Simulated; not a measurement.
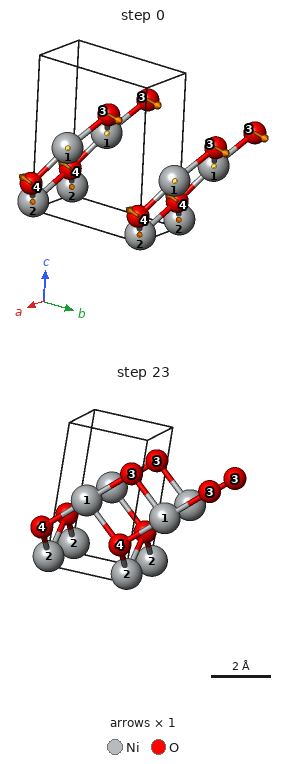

The structure of a crystal of NiO (a generated structure, set up in P1) (coarse preliminary run) before (top) and after (bottom) a relaxation, at one scale. The orange arrows give the displacements (the part carried along by the change of the cell is left out), at their true length.

The picture is a ball-and-stick view of the cell of the calculation, repeated 2 × 2 × 1 with one cell outlined, seen from a free direction.

Computed with DFT PBE, scalar-relativistic, plane waves, PAW.

Input file:
```yaml
crystal:
  lattice:
    - [-1.7751076858, 2.955e-05, -2.1834197482]
    - [1.8177703551, 3.3796540592, -0.0335878243]
    - [3.5308078119, -3.3029474713, -2.1681160571]
  atoms:
    - { symbol: Ni, position: [0.8742995361, 0.6065605365, 0.6129943142] }
    - { symbol: Ni, position: [0.3660872738, 0.13610809, 0.1175018374] }
    - { symbol: O, position: [0.5227812353, 0.8472890659, 0.844930871] }
    - { symbol: O, position: [0.9494099348, 0.3142349677, 0.3287656374] }
basis:
  ecutwfc: 420
kpoints:
  mp_grid: { grid: [8, 6, 4] }
hamiltonian:
  xc: pbe
scf:
  occupations: { method: gaussian, width: 0.2 }
  lower_state_search: "off"
output:
  forces: true
  stress: true
  eigenvalues: true
relax:
  adjacent_minimum: "off"
  f_tol: 0.025
  max_steps: 60
  cell: { stress_tol: 0.25 }
```

Launched with:
```bash
dft run input.yaml --threads 1 --pin off --max-ram 2560MiB --backend cpu --events-out ev --progress --plain --runs-dir out
```

**Describe what moved and what it gained.**

O3 moves most relative to the cell: 1.07 Å along [1 1 0]. Largest moves by element: O 1.07 Å, Ni 0.22 Å. Cell: a 2.814 → 2.831 Å (+0.6 %), b 3.838 → 2.827 Å (−26.3 %), c 5.299 → 5.016 Å (−5.3 %), α 103.3° → 90.0°, β 95.9° → 90.1°, γ 107.0° → 90.1°. Volume −23.3 %. Among the contacts that change: Ni1–O4 3.361 → 1.890 Å, Ni1–O3 1.930 → 3.399 Å, Ni1–O3 (another image) 3.345 → 1.890 Å, Ni2–O3 2.443 → 1.891 Å. New near contacts form: Ni1–O3 (another periodic image) (3.35 → 1.89 Å), Ni1–O4 (3.36 → 1.89 Å). Near contacts open: Ni1–O3 (1.93 → 3.40 Å). Bond angles that change, for instance: Ni1–O3–Ni2 163.9° → 116.2°, Ni1–O4–Ni2 150.3° → 116.2°, O3–Ni1–O4 156.8° → 180.0°. The space group (tolerance 0.01 Å) goes from P1 (No. 1) to P4_2/mmc (No. 131). The energy falls by 2.042 eV per cell of the calculation in 20 accepted moves (23 points after the start). The largest force component goes from 2 to 0.0012 eV/Å. Pressure: 2.71 GPa at the start and 0.03 GPa at the end. The SCF was repeated 3 times at an unchanged geometry on a basis and grid sized afresh for the cell, which shifted the energy by 39.9 meV per cell of the calculation at most. The run took 5.7 min on 1 thread of Intel(R) Xeon(R) Processor @ 2.70GHz, with other jobs on the host, peak memory 0.42 GiB.
